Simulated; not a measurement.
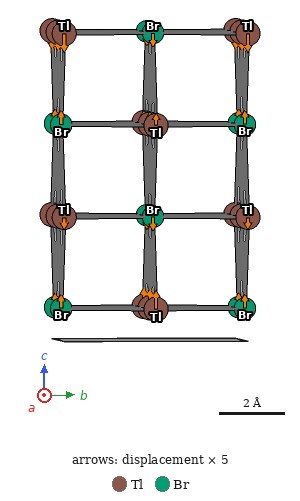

This is a relaxation of a slab of composition TlBr (cut from the Pm-3m phase). The starting structure is drawn; orange arrows show the displacements, magnified 5 times.

Style: ball-and-stick. Shown: the 2 × 1 repeat of the cell, outlined in the plane, without the vacuum, from a free direction.

The slab is the (1 1 0) face of TlBr.

Level of theory: DFT PBE, scalar-relativistic, plane waves, PAW. Set-up: plane-wave cutoff 420 eV; k-point mesh 7 × 5 × 1; occupations gaussian; smearing width 0.05 eV; no spin polarisation; dipole correction; atoms relaxed in a fixed cell; force threshold 0.02 eV/Å; at most 60 steps.

What did the optimiser do to the structure, and how much energy did it gain?

Answer. The energy falls by 52.5 meV per cell of the calculation in 4 accepted moves (5 points after the start). Largest force component: 0.17 eV/Å at the start, 0.0096 eV/Å at the end. 1 step only repeated the SCF at the same geometry. The largest moves relative to the layer's centre, 0.12 Å, are those of Tl atoms. By element the largest moves are Tl 0.12 Å, Br 0.10 Å. The cell stays as it was. Near-neighbour distances that change, for instance: Br–Tl 3.510 → 3.332 Å, Br–Tl 3.510 → 3.658 Å, Br–Tl 3.510 → 3.365 Å. Cost: 110 s on 2 threads of Arm Neoverse V1 (shared host), peak memory 0.69 GiB.
